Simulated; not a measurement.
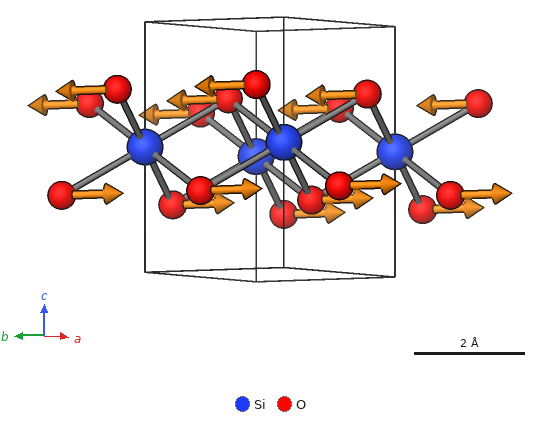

The lowest optical mode of crystalline SiO₂ (a generated structure), space group P-3m1 (No. 164), at the zone centre. Displacements are drawn as orange arrows; their common scale and sign are arbitrary. A ball-and-stick model of the cell of the calculation, seen from a free direction.

Theory: DFT PBE+D3(BJ), scalar-relativistic, plane waves, PAW.

Input
```yaml
crystal:
  lattice:
    - [2.6865084272, 0.0, 0.0]
    - [-1.3432542136, 2.3265845455, 0.0]
    - [0.0, 0.0, 4.6006108566]
  atoms:
    - { symbol: Si, position: [0.0, 0.0, 0.5] }
    - { symbol: O, position: [0.3333333333, 0.6666666667, 0.69902377] }
    - { symbol: O, position: [0.6666666667, 0.3333333333, 0.30097623] }
basis:
  ecutwfc: 420
kpoints:
  mp_grid: { grid: [12, 12, 6] }
hamiltonian:
  xc: pbe
  dispersion: d3bj
scf:
  occupations: { method: fixed }
output:
  eigenvalues: true
phonons:
  method: dfpt
  dielectric: true
  rigid_motions: translations
  eigenvectors: true
  qmesh: [3, 3, 2]
  temperatures: { t_max: 1000, t_step: 100 }
  qpath:
    path:
      - [[0.0, 0.0, 0.0], [0.5, 0.0, 0.0], [0.33333333, 0.33333333, 0.0], [0.0, 0.0, 0.0], [0.0, 0.0, 0.5], [0.5, 0.0, 0.5], [0.33333333, 0.33333333, 0.5], [0.0, 0.0, 0.5]]
      - [[0.5, 0.0, 0.5], [0.5, 0.0, 0.0]]
      - [[0.33333333, 0.33333333, 0.5], [0.33333333, 0.33333333, 0.0]]
    npoints: 8
```

Command:
```bash
dft run input.yaml --threads 1 --pin off --max-ram 2560MiB --backend cpu --events-out ev --progress --plain --runs-dir out
```

Frequencies are those without the non-analytic (LO–TO) term.

Q: Is this crystal at a minimum with respect to the drawn distortion?

A: Yes: this softest mode has a real frequency, and so have all others here. That speaks for this wave vector alone: the rest of the zone isn't judged here. This is the E_g mode (doubly degenerate; one member of the set is drawn) at 539 cm⁻¹, the lowest optical level, Raman-active by symmetry. The Si atoms stay at rest; atoms of one kind move against one another, with no net shift of their sublattice.

Timing: the PBE+D3(BJ) phonon run behind this needed 3.1 min on one thread of Intel Xeon Platinum 8488C (Sapphire Rapids), with a peak memory of 0.8 GiB. The host was shared with other jobs. The program was a development build.
